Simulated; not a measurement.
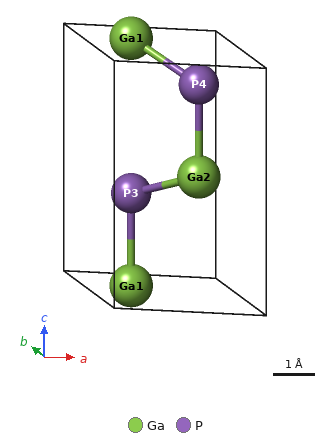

**Figure 1.** The input geometry (ball-and-stick view of the cell of the calculation, seen slightly off an axis; atoms are numbered from 1 in the order of the input). Near neighbours in the crystal (not all of them lie inside the picture): Ga has 4 P at 2.35 to 2.36 Å; P has 4 Ga at 2.35 to 2.36 Å.

GaP: band-structure calculation

- system: GaP (4 atoms in the cell)
- method: DFT, r2SCAN+rVV10, plane waves, PAW, no spin polarisation

The structure was built on a prototype by a generator. The geometry comes from this level: r2scan-rvv10. Figures and captions count atoms from 1; the log counts them from 0 in places.

### Input
```yaml
crystal:
  lattice:
    - [3.8308350429, 0.0, 0.0]
    - [-1.9154175214, 3.3176004648, 0.0]
    - [0.0, 0.0, 6.3209414803]
  atoms:
    - { symbol: Ga, position: [0.3333333333, 0.6666666667, 0.0006864083] }
    - { symbol: Ga, position: [0.6666666667, 0.3333333333, 0.5006864083] }
    - { symbol: P, position: [0.3333333333, 0.6666666667, 0.3743135917] }
    - { symbol: P, position: [0.6666666667, 0.3333333333, 0.8743135917] }
kpoints:
  mp_grid: { grid: [12, 12, 4] }
  band_path:
    path:
      - [0.0, 0.0, 0.0]
      - [0.5, 0.0, 0.0]
      - [0.3333333333, 0.3333333333, 0.0]
      - [0.0, 0.0, 0.5]
      - [0.5, 0.0, 0.5]
      - [0.3333333333, 0.3333333333, 0.5]
    npoints: 1
hamiltonian:
  xc: r2scan
  dispersion: rvv10
scf:
  occupations: { method: fermi_dirac, width: 0.03 }
  n_extra_bands: 5
output:
  forces: true
  stress: true
  eigenvalues: true
```

Machine: 2 threads of AMD EPYC (Zen 3), 264 GiB of memory available, shared host.

Run as:
```bash
dft run input.yaml --threads 2 --pin off --max-ram 18432MiB --backend cpu --events-out ev --progress --plain --runs-dir out
```

### Output
```
scf.n_extra_bands = 5 over 18 filled bands (N_el = 36.0): the run solves 23 bands
Engine: dft, x86_64-unknown-linux-gnu
Pseudopotentials: kind: paw
Pseudopotential: Ga, paw, valence charge 13, recommended cutoff 500 eV (meta_gga), Ga.paw
Pseudopotential: P, paw, valence charge 5, recommended cutoff 500 eV (meta_gga), P.paw
Functional definition: r2SCAN+rVV10
  parameter k0 = 0.174
  parameter k1 = 0.065
  parameter a1 = 4.9479
  exchange = r2scan_x(k0 = k0, k1 = k1, a1 = a1)
  correlation = r2scan_c + rvv10(11.95, 0.0093)
Crystal: 4 atoms, lattice volume = 80.334 Å³
Basis set: ecut = 500 eV, 2009 PW (Γ), exchange–correlation on 128×128×216 points (64 copies of the dense FFT grid, shifted against one another)
Bands: 23, of which v1, the nominal top of the filled ones, is band 18 counted from 1 (17 counted from 0)
Symmetry: 12 space group operations
Space group: P63mc (ITA 186), of the structure as read, at distance tolerance 4.3e-5 Å
k-points: 57 of 576 (time reversal used)
Non-local potential: Ga, projectors of the file, l = 0: 2, l = 1: 2, l = 2: 3, l = 3: 1
Non-local potential: P, projectors of the file, l = 0: 2, l = 1: 2, l = 2: 2
PAW form: soft (Blöchl's): semilocal exchange-correlation on the pseudo side does not see the compensation charge
rVV10 density: all electrons in the spheres
PAW frozen core: Ga, regenerated for the run's functional (the file was generated under x = pbe(κ = 0.804, μ = 0.2195149727645171), c = pbe(β = 0.06672455060314922))
PAW frozen core: P, regenerated for the run's functional (the file was generated under x = pbe(κ = 0.804, μ = 0.2195149727645171), c = pbe(β = 0.06672455060314922))
PAW one-centre angular grid: Ga, 590 points (default); XC on 160 Gauss nodes
PAW one-centre angular grid: P, 302 points (default); XC on 160 Gauss nodes
Initial density: superposition of atomic densities (neutral atoms: chi_scale 0, normalization atom), corrected by the library's trained network
Initial wavefunctions: pseudopotential atomic-orbital guess
Functional: x = r2scan, c = r2scan + rvv10(b = 11.95, C = 0.0093); τ floored in thin density (d = 2e-4 eV/Å³)
SCF iter   1: F=—  HF=-9097.546607 eV  |F-HF|=—  |Δ(HF+E_count)|=         —  Δρ=8.78e-3  dr2=4.10e-2  dr2_τ=1.47e-2  ethr=1.77e-3  ⟨swp⟩=6.6  Hψ=6775  notcnv=0
preconditioner: auto → Resta (q_TF=auto, 2.387 Å⁻¹)  ε∞=3.7  [insulator: Δε(μ)=1.653 eV  Ē_g=15.119 eV  σ=0.030 eV  W_gap=1.00  n_scr=22 (ndim 8)  ℏωp=24.9 eV  f_vac=0.022  D(μ)=0.00/eV (n_scr^D=0)  ε∞_Penn≈3.7]
SCF iter   2: F=—  HF=-9097.564901 eV  |F-HF|=—  |Δ(HF+E_count)|=   1.83e-2  Δρ=2.15e-3  dr2=2.71e-3  dr2_τ=2.03e-4  ethr=1.14e-4  ⟨swp⟩=3.0  Hψ=3249  notcnv=0  defer=55
SCF iter   3: F=—  HF=-9097.563543 eV  |F-HF|=—  |Δ(HF+E_count)|=   1.36e-3  Δρ=1.94e-3  dr2=1.45e-3  dr2_τ=2.96e-5  ethr=7.52e-6  ⟨swp⟩=2.0  Hψ=2400  notcnv=0  defer=55
SCF iter   4: F=—  HF=-9097.563586 eV  |F-HF|=—  |Δ(HF+E_count)|=   4.26e-5  Δρ=4.10e-4  dr2=8.88e-5  dr2_τ=2.49e-6  ethr=4.04e-6  ⟨swp⟩=1.1  Hψ=1285  notcnv=0  defer=55
SCF iter   5: F=—  HF=-9097.563597 eV  |F-HF|=—  |Δ(HF+E_count)|=   1.12e-5  Δρ=6.25e-5  dr2=3.41e-6  dr2_τ=2.37e-7  ethr=2.47e-7  ⟨swp⟩=2.0  Hψ=1608  notcnv=0  defer=55
SCF iter   6: F=-9097.563599 eV  HF=-9097.563599 eV  |F-HF|=2.51e-8  |Δ(HF+E_count)|=   2.01e-6  Δρ=7.23e-6  dr2=6.86e-8  dr2_τ=3.00e-9  ethr=2.78e-10  ⟨swp⟩=9.4  Hψ=7901  notcnv=0
SCF 1 converged in 6 iterations: F = -9097.563599 eV  dr2 = 6.86e-8
  greatest PAW one-centre occupation: 0.993 electrons in one spin orbital (limit 2), on the Ga atom at site 0 (counted from 0), in its partial waves of l = 2
```

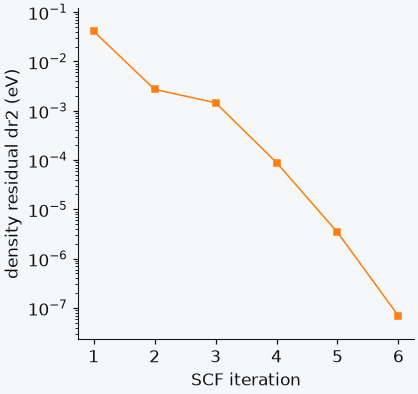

**Figure 2.** Convergence of the self-consistent field: density residual dr2 against the SCF iteration. The residual falls at every step.

```
NSCF: frozen V_eff on 6 k-points
SCF converged after 6 iterations
Free energy (F): -9097.563599 eV
Harris-Foulkes:  -9097.563599 eV  (|F-HF|=2.51e-8)
Internal energy: -9097.563599 eV  (E = F + TS)
E sigma→0 (E₀):  -9097.563599 eV
Fermi energy:    7.952141 eV
--- Per-component energies (eV) ---
  E_band       = -132.522407
  E_kinetic    = 371.224839
  E_local      = -4398.760254  (includes V_loc(G=0)·N_el)
  E_nonlocal   = 920.730980
  E_hartree    = 2038.604550
  E_xc         = -238.760700
  E_vxc        = -249.145384  (∫ρ·V_xc dr)
  E_paw        = -5159.522943  (= ΣΔE_a)
  E_vpaw       = -865.819255  (= ΣTr[D̂ρ^β])
  E_aug_tail   = -0.000026  (compensation charges beyond the density's cutoff)
  E_vtau       = 12.025393  (kinetic-family band-sum trace: ∫τ·v_τ [+ j·A + Jᵃ·Aᵃ] dr)
  E_ewald      = -2629.592221
  E_core_change = -1.487824  (= ΣΔE_core)
  E_smearing   = -0.000000  (= −TS)
  E_closure    = 0.000000  (closes the sum)
  Σ components = -9097.563599   (vs F -9097.563599, Δ=0.00e0)
--- Forces (eV/Å), atoms counted from 1 ---
  atom   1  Ga     0.00000000    -0.00000000    -0.00186430
  atom   2  Ga    -0.00000000    -0.00000000    -0.00186430
  atom   3  P      0.00000000     0.00000000     0.00182070
  atom   4  P      0.00000000    -0.00000000     0.00182070
  max |Σ_I F_I| component: 8.72e-5 eV/Å
--- Stress (GPa, compression-positive) ---
       -0.016396      -0.000000       0.000000
        0.000000      -0.016396      -0.000000
        0.000000      -0.000000      -0.006555
  P = ⅓ Tr σ = -0.0131 GPa (-0.131 kbar)
--- Band table (eV; the first three rows and the last of 57) ---
  k-point 0: bands = ["-8.0950", "-7.9969", "-7.9916", "-7.9916", "-7.9750", "-7.9750", "-7.8920", "-7.8920", "-7.8706", "-7.8706", "-6.1178", "-3.9405", "0.0526", "5.7840", "5.7840", "6.8938", "7.1005", "7.1005", "8.8436", "9.5155", "10.9995", "10.9995", "11.4066"]
  k-point 1: bands = ["-8.0821", "-8.0133", "-7.9896", "-7.9896", "-7.9779", "-7.9779", "-7.8884", "-7.8884", "-7.8733", "-7.8733", "-5.9042", "-4.4567", "0.9591", "5.2699", "5.9395", "5.9395", "6.8563", "6.8563", "9.0515", "10.3090", "11.2216", "11.2216", "11.7027"]
  k-point 2: bands = ["-8.0493", "-8.0493", "-7.9843", "-7.9843", "-7.9843", "-7.9843", "-7.8804", "-7.8804", "-7.8804", "-7.8804", "-5.2995", "-5.2995", "2.9366", "2.9366", "6.3562", "6.3562", "6.3562", "6.3562", "9.6459", "9.6459", "11.8057", "11.8057", "11.8057"]
  k-point 56: bands = ["-8.1078", "-8.1078", "-7.9520", "-7.9520", "-7.9483", "-7.9483", "-7.8855", "-7.8855", "-7.8839", "-7.8839", "-3.1573", "-3.1573", "0.1528", "0.1528", "2.9225", "2.9225", "5.2380", "5.2380", "9.8925", "9.8925", "12.1602", "12.1602", "13.9599"]
```

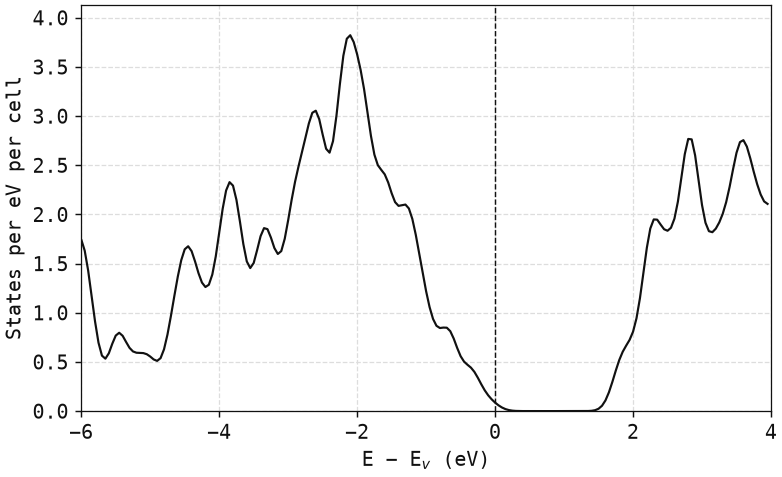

**Figure 3.** Density of states (the curve is built from the levels of the k mesh with Gaussians 0.3 eV wide, which also blur the band edges), with energies from the valence-band top. There is a gap of 1.73 eV on the k-point mesh. Small ripples come from the finite k-point mesh.

### Key numbers

- outcome: converged
- space group (tolerance 0.01 Å): P6₃mc (186)
- electrons treated: 36
- free energy: −9097.5636 eV
- Fermi energy: 7.952 eV
- gap on the k-point mesh: 1.73 eV
- pressure: −0.01 GPa
- largest force (length of the vector): 0.002 eV/Å
- wall time: 11 s (CPU time 22 s)
- peak memory: 0.73 GiB
